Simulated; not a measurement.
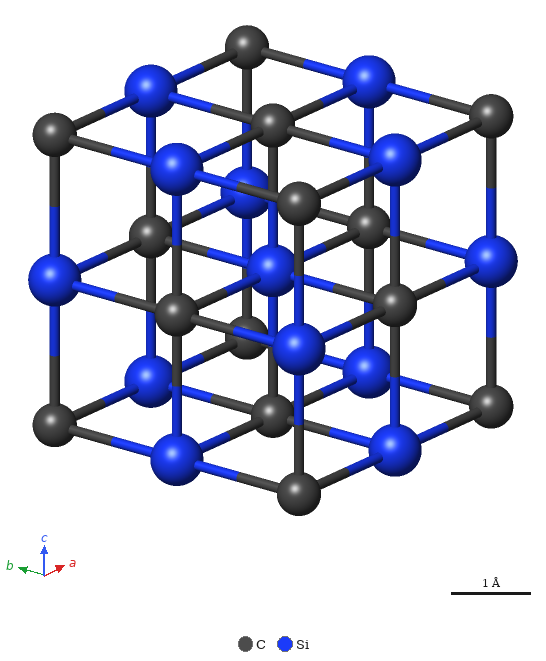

Lattice vibrations of crystalline SiC (a generated structure) at a fixed volume, space group Fm-3m (No. 225), at the zone centre. Style: ball-and-stick. Shown: the conventional cell (4 times the calculation's cell), from a free direction. Lengths and directions refer to the drawn axes.

All numbers below come from DFT PBEsol, scalar-relativistic, plane waves, PAW. Set-up: plane-wave cutoff 420 eV; k-point mesh 18 × 18 × 18; occupations fermi dirac; smearing width 0.15 eV; no spin polarisation.

The frequencies depend somewhat on the k-mesh and the smearing.

> List the optical modes.

The calculation's cell holds 2 atoms, so there are 3 optical modes, in 1 level. The optical modes span T₁u. No level is unstable.

```json
{"level": "1", "symmetry": "T₁u", "frequency (cm⁻¹)": "516", "activity": "infrared-active"}
```

In this calculation the crystal has no gap, so free carriers would screen its infrared response.

The modes drawn as arrows (one member of each degenerate set):

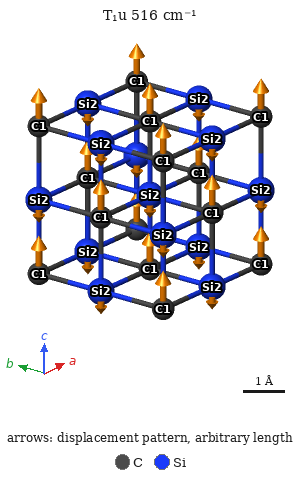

Cost: the PBEsol phonon run behind this took 15 s on one thread (processor not recorded). Command: `dft run input.yaml --threads 1 --pin off --max-ram 1228MiB --backend cpu --events-out ev --progress --plain --runs-dir out`. The program was a development build.
